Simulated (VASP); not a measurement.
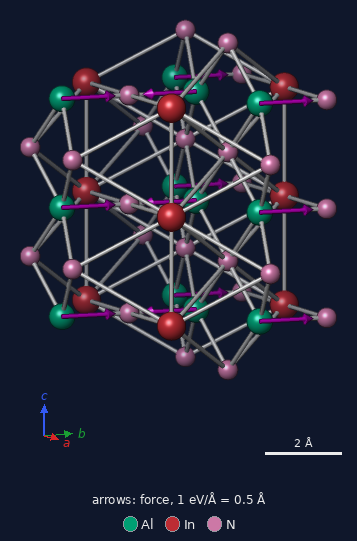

Starting geometry of solid Al2InN3 (a generated structure, set up in Cmmm) with the computed forces as purple arrows. A ball-and-stick model of the atoms within 5.0 Å of the atom that moves most (axes of the conventional cell (2 times the calculation's cell)), seen slightly off an axis. Lengths and directions refer to the drawn axes.

The run lets cell and atoms move.

All numbers below come from Kohn-Sham DFT of a periodic cell, PBE, VASP PAW PBE potentials, recommended in VASP 6.6.1.

Input file:
```
PREC     = Normal         # precision mode
ENCUT    = 520            # plane-wave cutoff, eV
EDIFF    = 1E-4           # SCF threshold, eV
ISMEAR   = 0              # smearing method
SIGMA    = 0.15           # smearing width, eV
LREAL    = F              # projectors in reciprocal space
LASPH    = T              # aspherical terms in the spheres
NELM     = 60             # most SCF steps
ALGO     = Fast           # electronic algorithm
ISIF     = 3              # what is computed and relaxed
LWAVE    = F              # write WAVECAR
LCHARG   = F              # write CHGCAR
GGA      = PE             # functional
IBRION   = 2              # ionic algorithm
NSW      = 24             # ionic steps
EDIFFG   = -0.08          # ionic threshold
```

Launched with:
```bash
cat potpaw_PBE.64/Al/POTCAR potpaw_PBE.64/In_d/POTCAR potpaw_PBE.64/N/POTCAR > POTCAR
mpirun -np 1 vasp_std > vasp.out
```

### Is this structure relaxed? If not, where do the atoms go?

It isn't relaxed: the largest force vector, on Al atoms, is 3.08 eV/Å. The atoms end up moving mostly along the starting forces (cosine between the two patterns 1.00). The largest moves relative to the cell, 0.30 Å, are those of Al atoms. N and In stay in place. The volume changes by −5.6 %, with a 5.814 → 4.962 Å (−14.7 %), b 8.866 → 10.112 Å (+14.0 %), c 2.894 → 2.806 Å (−3.0 %). Among the contacts that change: Al–In 2.521 → 3.177 Å, In–N 2.907 → 2.481 Å, In–N 3.020 → 3.146 Å, Al–N 2.073 → 1.982 Å. Among the angles between lasting bonds that change: N–Al–N 163.1° → 141.7°, N–Al–N 89.0° → 77.5°, N–Al–N 98.5° → 109.1°. The space group stays Cmmm (No. 65). The energy falls by 396 meV per atom in 6 geometry steps. Largest force component: 3.1 eV/Å at the start, 0.01 eV/Å at the end. The pressure goes from −5.17 to 0.26 GPa. It ran on 1 thread of Intel(R) Xeon(R) Platinum 8488C (Sapphire Rapids) (shared host).

Timing: the PBE cell relaxation behind this (6 atoms in its input) needed 48 s of wall time on one MPI rank of Intel Xeon Platinum 8488C (Sapphire Rapids). The machine was shared with other jobs.
